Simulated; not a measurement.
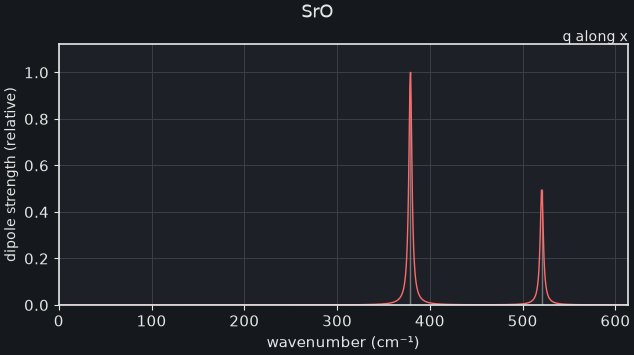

Plotted: polar optical modes, transverse and longitudinal, approaching the zone centre along x for SrO, space group F-43m (No. 216) (cell built by us, not taken from a database). Lines are broadened by Lorentzians of 4 cm⁻¹ full width; the spectrum is scaled to its strongest line.

Structure:
```cif
data_structure
_symmetry_space_group_name_H-M 'P 1'
_symmetry_Int_Tables_number 1
_cell_length_a 3.8153
_cell_length_b 3.8153
_cell_length_c 3.8153
_cell_angle_alpha 60.000
_cell_angle_beta 60.000
_cell_angle_gamma 60.000
_cell_volume 39.27
loop_
_atom_site_label
_atom_site_type_symbol
_atom_site_fract_x
_atom_site_fract_y
_atom_site_fract_z
_atom_site_occupancy
Sr1 Sr 0.00000 0.00000 0.00000 1
O1 O 0.25000 0.25000 0.25000 1
```

How it was computed, with an electronic-structure code: optical phonons of an insulator on the approach to the zone centre along x, y and z with the field of polar modes, imaginary frequencies are negative; plane waves with PAW datasets. Level: PBE, no spin polarisation.

wave cutoff 420 eV; k mesh 10×10×10; occupations fixed; pressure 9.2 GPa.

Which of the stronger lines are transverse and which longitudinal?

The transverse (TO, twofold) lines lie at 379.0 and the longitudinal (LO) ones at 520.6 cm⁻¹, the same along x, y and z by the cubic symmetry.

The computed values:

| at | frequency (cm⁻¹) | degeneracy | dipole strength ((D/Å)²/amu) |
| --- | --- | --- | --- |
| x | 379.0 | 2 | 16.1 |
| x | 520.6 | 1 | 8.04 |

Time and hardware: the PBE phonon run behind this needed 19 s on one thread of Intel Xeon 6975P-C (Granite Rapids), with a peak memory of 0.59 GiB. Command: `dft run input.yaml --threads 1 --pin off --max-ram 1228MiB --backend cpu --events-out ev --progress --plain --runs-dir out`. The host was shared with other jobs. The program was a development build.
